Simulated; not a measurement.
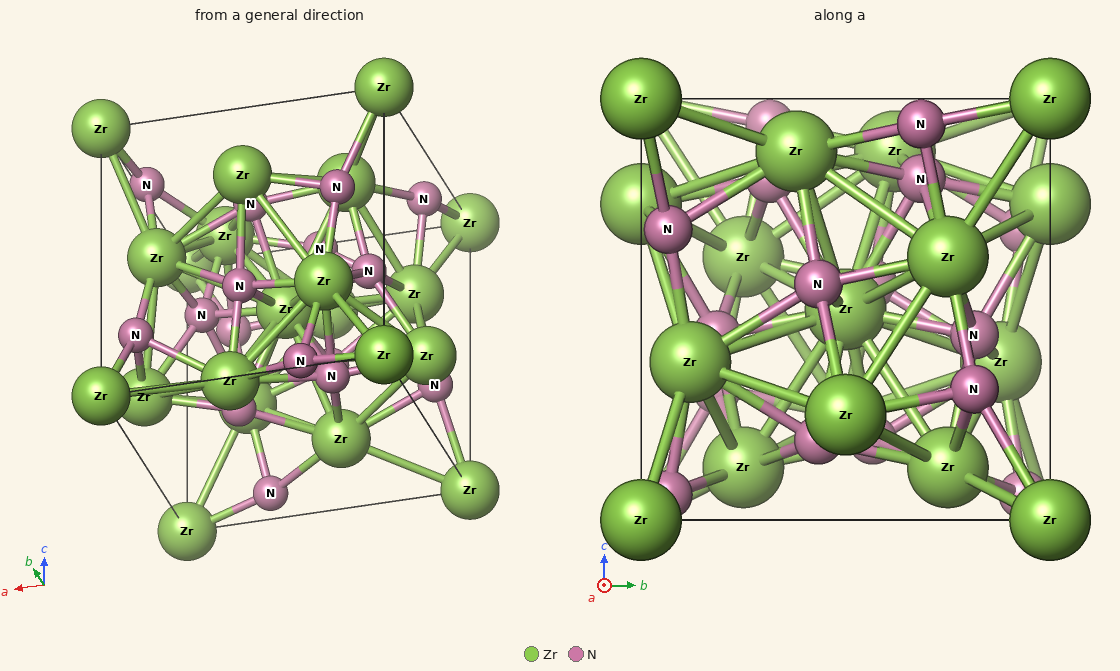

A ball-and-stick rendering, viewed from a general direction and along the a axis. The wireframe shows the conventional unit cell.

Unit-cell dimensions: a = 6.740 Å, b = 6.740 Å, c = 6.942 Å, α = 90.00°, β = 90.00°, γ = 90.00°.

Treated as bonds: N–Zr up to 2.80 Å, Zr–Zr up to 3.22 Å (cut-off distances).

**What ratio of elements does the structure have?**

Zr3N4. The cell holds 12 Zr, 16 N, counting shared atoms by their share.

**What kind of lattice is this?**

Body-centred tetragonal.

Starting structure: a structure as deposited in the Crystallography Open Database. The cell was then strained or its atoms displaced on purpose. The atoms were relaxed in a fixed cell with DFT, PBE, plane-wave PAW, scalar-relativistic.

The run behind this (14 atoms in its input) took 39 s of wall time on 4 threads of Intel Xeon Platinum 8259CL (Skylake/Cascade Lake), with a peak memory of 0.86 GiB. The host was shared with other jobs. The program was a development build.
